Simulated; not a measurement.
# LiFeP: what the fields show

Input file:

```
crystal:
  lattice:
    - [3.6339884924, 0.0, 0.0]
    - [0.0, 3.6339884924, 0.0]
    - [0.0, 0.0, 5.7219221307]
  atoms:
    - { symbol: Li, position: [0.5, 0.0, 0.6533615057] }
    - { symbol: Li, position: [0.0, 0.5, 0.3466384943] }
    - { symbol: Fe, position: [0.0, 0.0, 0.0] }
    - { symbol: Fe, position: [0.5, 0.5, 0.0] }
    - { symbol: P, position: [0.5, 0.0, 0.2155165658] }
    - { symbol: P, position: [0.0, 0.5, 0.7844834342] }
basis:
  ecutwfc: 420
kpoints:
  mp_grid: { grid: [10, 10, 6] }
hamiltonian:
  xc: lda
scf:
  occupations: { method: gaussian, width: 0.1 }
output:
  forces: true
  stress: true
  eigenvalues: true
  write_density: true
  write_potential: true
  elf: true
  volumetric_format: npy
relax:
  adjacent_minimum: "off"
  f_tol: 0.005
  max_steps: 50
  cell: { stress_tol: 0.05 }
```

Launched as:

```sh
dft run input.yaml --threads 2 --pin off --max-ram 5120MiB --backend cpu --events-out ev --progress --plain --runs-dir out
```

Below, planes, directions and counts refer to the conventional cell (a = 3.61 Å, b = 3.61 Å, c = 5.74 Å, α = 90.00°, β = 90.00°, γ = 90.00°).

The fields are those of the relaxed geometry.

Space group P4/nmm; a generated structure, not necessarily the stable one; computed without spin polarisation.

All numbers below come from DFT LDA, scalar-relativistic, plane waves, PAW.

The density is the valence pseudo-density of a PAW calculation; it isn't the true density close to the nuclei.

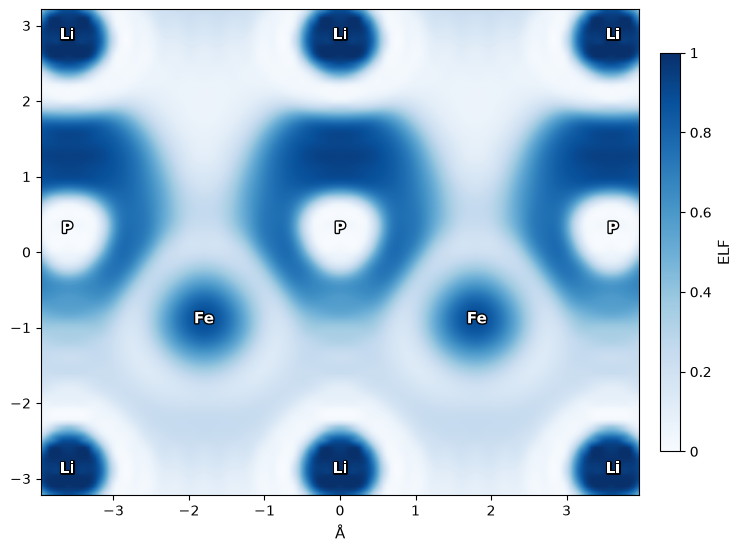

Figure 1. Electron localisation function on the (010) plane of the conventional cell.

**Describe what can be read from this map.**

- Atoms in the plane: Li, Fe and P.
- Fe–P (2.17 Å): the ELF peaks at about 0.75 in the valence shell of P, 0.8 Å from its nucleus, and is about 0.45 at the midpoint.
- Li–P (2.56 Å): the ELF peaks at about 0.95 in the valence shell of P, 1.0 Å from its nucleus, and is about 0.90 at the midpoint.
- Li–Fe (2.68 Å): the ELF is about 0.20 at the midpoint (no shared electron pair shows on this line).
- The features right at Li and Fe lie inside the PAW spheres, where the map follows smoothed inner orbitals and isn't to be read closely.

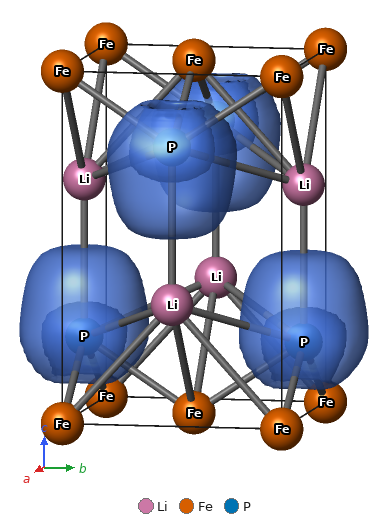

Figure 2. Isosurface of the ELF at 0.7 (blue), seen slightly off an axis. Core shells and regions of very low density are left out. Sticks mark near contacts.

**Identify the bonds, lone pairs and shells in this picture.**

The surface consists of two regions wrapped around P (the valence shell of each), counted in one cell of 6 atoms. Regions shared between cells count once.

**Does the calculation give a band gap?**

It has no gap at the Fermi level in this calculation.

The LDA cell relaxation behind this (6 atoms in its input) took 60 s on 2 threads of Intel Xeon at 2.7 GHz, with a peak memory of 0.5 GiB. The host was shared, so the time is rough. The program was a development build.
